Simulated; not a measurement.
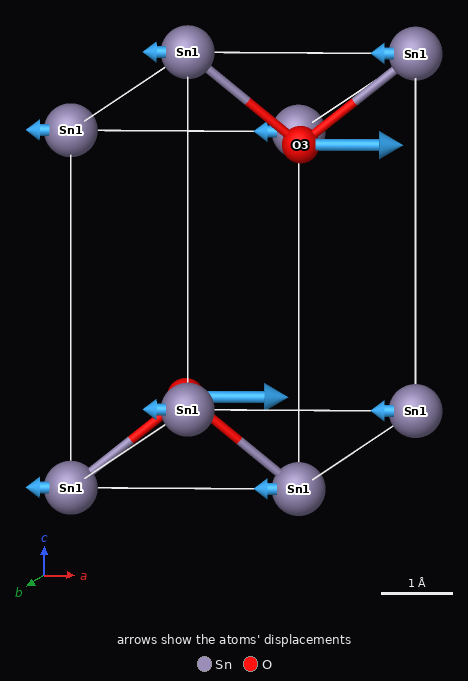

The lowest optical mode of solid SnO$_{2}$ (a generated structure), space group P-3m1 (No. 164), at the zone centre. The blue arrows give the relative displacements of the atoms. Style: ball-and-stick. Shown: the cell of the calculation, from a free direction.

All numbers below come from an electronic-structure code, DFT PBE, scalar-relativistic, plane waves, PAW.

Input file:
```yaml
crystal:
  lattice:
    - [3.2279739415, 0.0, 0.0]
    - [-1.6139869707, 2.7955074361, 0.0]
    - [0.0, 0.0, 5.5218885266]
  atoms:
    - { symbol: Sn, position: [0.0, 0.0, 0.0] }
    - { symbol: O, position: [0.3333333333, 0.6666666667, 0.183204005] }
    - { symbol: O, position: [0.6666666667, 0.3333333333, 0.816795995] }
basis:
  ecutwfc: 420
kpoints:
  mp_grid: { grid: [12, 12, 6] }
hamiltonian:
  xc: pbe
scf:
  occupations: { method: fixed }
output:
  eigenvalues: true
phonons:
  method: dfpt
  dielectric: true
  rigid_motions: translations
  eigenvectors: true
  qmesh: [3, 3, 1]
  temperatures: { t_max: 1000, t_step: 100 }
  qpath:
    path:
      - [[0.0, 0.0, 0.0], [0.5, 0.0, 0.0], [0.33333333, 0.33333333, 0.0], [0.0, 0.0, 0.0], [0.0, 0.0, 0.5], [0.5, 0.0, 0.5], [0.33333333, 0.33333333, 0.5], [0.0, 0.0, 0.5]]
      - [[0.5, 0.0, 0.5], [0.5, 0.0, 0.0]]
      - [[0.33333333, 0.33333333, 0.5], [0.33333333, 0.33333333, 0.0]]
    npoints: 8
```

Run as
```bash
dft run input.yaml --threads 1 --pin off --max-ram 2560MiB --backend cpu --events-out ev --progress --plain --runs-dir out
```

Frequencies are those without the non-analytic (LO–TO) term.

Q: Is the structure stable against all modes at this point?

A: Yes: this softest mode has a real frequency, and so have all others here. That speaks for this wave vector alone: the rest of the zone isn't judged here. This is the E_u mode (doubly degenerate; one member of the set is drawn) at 379 cm⁻¹, the lowest optical level, infrared-active by symmetry. The O sublattice moves against the Sn sublattice, along a; it stretches short O–Sn bonds (2.12 Å); the kinetic energy is shared as O 79 %, Sn 21 %. Its infrared intensity is 38 (D/Å)²/amu for the set.

Limits of the set-up: without a dispersion correction the spacing of layers or molecules that only dispersion holds together is unreliable.

A run of the PBE phonon calculation behind this took 7.8 min on one thread of Arm Neoverse V2, with a peak memory of 1.3 GiB. The host was shared, and the program was a development build.
